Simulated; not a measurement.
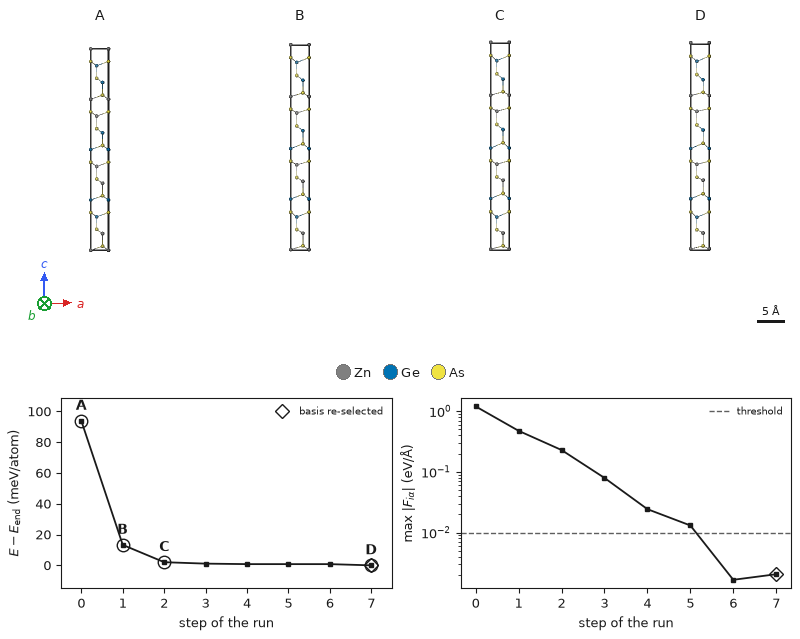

Frames of a relaxation of crystalline ZnGeAs2 (a generated structure, set up in R3m), marked on the history of the run. A ball-and-stick model of the conventional cell (3 times the calculation's cell), seen along the b axis. Lengths and directions refer to the drawn axes.

Method: DFT, PBEsol, plane waves, PAW. (plane-wave cutoff 420 eV; k-point mesh 6 × 6 × 6; occupations fermi dirac; smearing width 0.03 eV; no spin polarisation; cell and atoms relaxed; force threshold 0.01 eV/Å; at most 120 steps)

### Describe the path.

A Zn atom moves most relative to the cell: 0.28 Å along +c. Largest moves by element: Zn 0.28 Å, Ge 0.23 Å, As 0.19 Å. The volume changes by +11.7 %, with a = b 3.868 → 4.040 Å (+4.4 %), c 37.896 → 38.792 Å (+2.4 %). Near-neighbour distances that change, for instance: As–Zn 2.368 → 2.547 Å, As–Ge 2.369 → 2.529 Å, As–Ge 2.369 → 2.496 Å, As–Zn 2.369 → 2.440 Å. Among the angles between lasting bonds that change: As–Zn–As 109.5° → 103.0°, Zn–As–Zn 109.5° → 103.0°, As–Zn–As 109.5° → 115.1°. The space group stays R3m (No. 160). After 6 accepted moves (7 points after the start) the energy has fallen by 93.9 meV per atom. Largest force component: 1.2 eV/Å at the start, 0.0021 eV/Å at the end. The pressure goes from 8.76 to 0.03 GPa. At 1 point the geometry stayed and the basis and grid were re-selected for the new cell (energy shift of 0.8 meV per atom at most each time). Energy changes below include the shifts from bases selected anew. From step 0 to 1: a Ge atom moves most (0.14 Å), volume +8.1 %, energy −80.6 meV per atom. From step 1 to 2: a Zn atom moves most (0.09 Å), volume +2.9 %, energy −11.2 meV per atom. From step 2 to 7: a Zn atom moves most (0.06 Å), volume +0.3 %, energy −2.1 meV per atom.

| step | E − E(0), meV/atom | largest force component, eV/Å | pressure, GPa | volume, Å³/atom | note |
| --- | --- | --- | --- | --- | --- |
| 0 | 0.00 | 1.2005 | 8.76 | 20.456 |  |
| 1 | -80.60 | 0.4755 | 2.13 | 22.121 |  |
| 2 | -91.84 | 0.2293 | 0.23 | 22.770 |  |
| 3 | -92.77 | 0.0796 | -0.14 | 22.879 |  |
| 4 | -93.09 | 0.0243 | 0.05 | 22.822 |  |
| 5 | -93.09 | 0.0131 | -0.01 | 22.850 |  |
| 6 | -93.10 | 0.0017 | 0.00 | 22.845 |  |
| 7 | -93.89 | 0.0021 | 0.03 | 22.845 | same geometry, new basis |

Time and hardware: the PBEsol relaxation behind this (8 atoms in its input) took 20 s (wall time) on 4 threads of AMD EPYC 9R45 (Zen 5), with a peak memory of 0.82 GiB. The command was `dft run input.yaml --threads 4 --pin off --max-ram 4608MiB --backend cpu --events-out ev --progress --plain --runs-dir out`. The host was shared with other jobs. The program was a development build.
